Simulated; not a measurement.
System: YHg, space group Pm-3m (No. 221) (cell built by us, not taken from a database).

Structure:
```yaml
crystal:
  lattice:
    - [3.66587, 0.00000, 0.00000]
    - [0.00000, 3.66587, 0.00000]
    - [0.00000, 0.00000, 3.66587]
  atoms:
    - { symbol: Y, position: [0.00000, 0.00000, 0.00000] }
    - { symbol: Hg, position: [0.50000, 0.50000, 0.50000] }
```

How it was computed, with an electronic-structure code: plane-wave density functional theory, PAW datasets, Methfessel-Paxton smearing 0.2 eV: Eliashberg function alpha2F from a displaced supercell, averaged over each step of the axis. Level: PBEsol, no spin polarisation.

```tsv
setting	value
PAW set	soft_2
wave cutoff	420 eV
k mesh	10×10×10
supercell	(2, 2, 2)
fine mesh	20×20×20
```

Describe the result: the Eliashberg function α²F against phonon energy.

One of the two strongest peaks, nearly equal, lies near 18.2 meV, with others near 4.6, 6.8 and 12.3 meV; the spectrum ends near 18.8 meV.

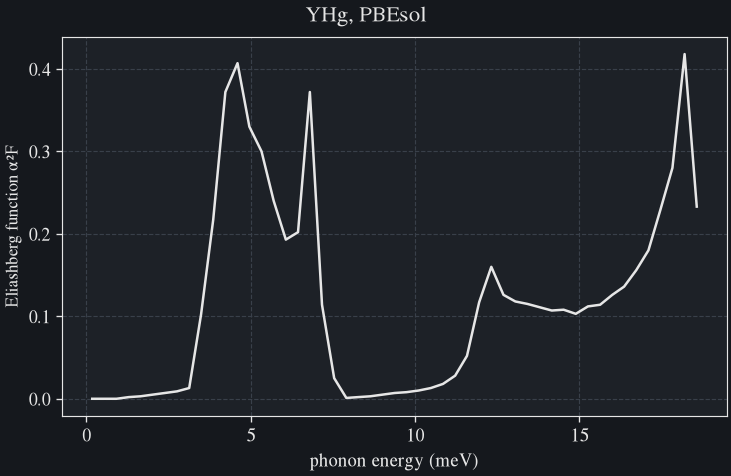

Limits of the calculation: no spin-orbit coupling, which matters for these elements; not converged in the fine mesh; small supercell, couplings not converged in it.

Time and hardware: the PBEsol phonon run behind this took 25 s (wall time) on 8 threads of Intel Xeon 6975P-C (Granite Rapids), with a peak memory of 2.9 GiB. Command: `dft run input.yaml --threads 8 --pin off --max-ram 15360MiB --backend cpu --events-out ev --progress --plain --runs-dir out`. The host was shared, so the time is rough. The program was a development build.
